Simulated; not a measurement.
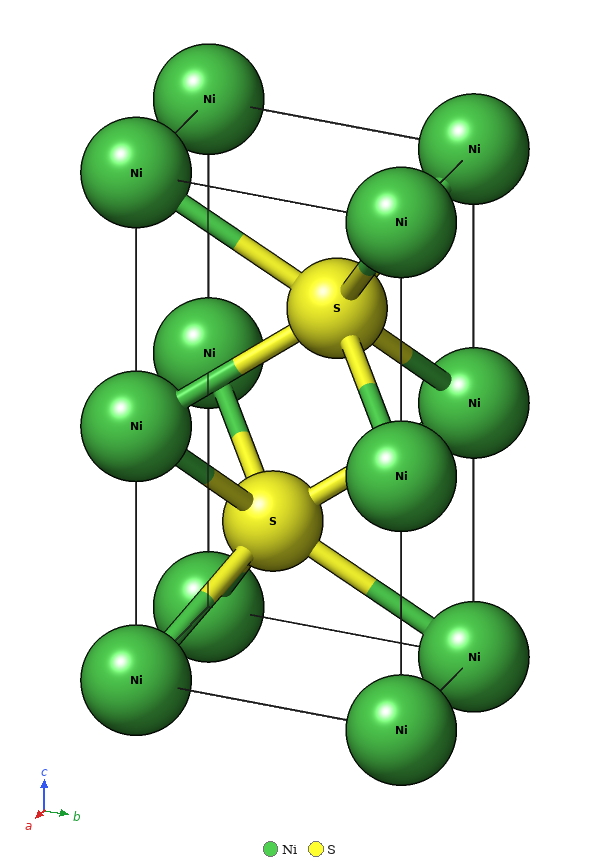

View slightly off an axis, drawn as a ball-and-stick model. The simulation cell is outlined; an atom on or near a face, edge or corner is repeated at each equivalent position.

```xyz
4
Lattice="1.7252 2.9881 0.0000 -1.7252 2.9881 0.0000 0.0000 0.0000 5.0391" Properties=species:S:1:pos:R:3 pbc="T T T"
Ni   -1.7252    2.9881    0.0000
Ni   -1.7252    2.9881    2.5196
S     0.0000    1.9921    1.2598
S     0.0000    3.9841    3.7794
```

Method: DFT, PAW plane waves, r2SCAN; wavefunction cutoff 500 eV, 11×11×7 k-points, Fermi-Dirac smearing of 0.14 eV, no spin polarisation (a spin-restricted run, not always the ground state).

> What does a Bader analysis give?

Ni +0.62 e; S -0.62 e.

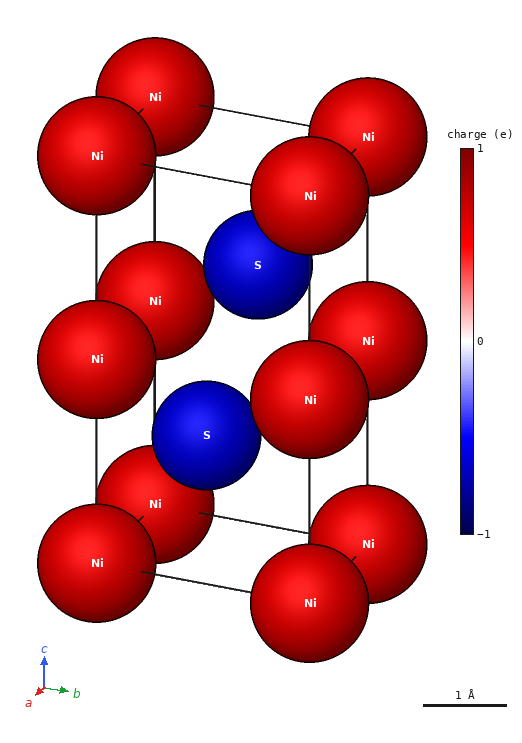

The atoms coloured by those charges.

The geometry is that of a generated cell, made by putting these elements into a known structure type (the compound may or may not exist in this form), without relaxation. It went into a calculation with the program.

The run behind this (4 atoms in its input) took 30 s of wall time on one thread (processor not recorded). The program was a development build.
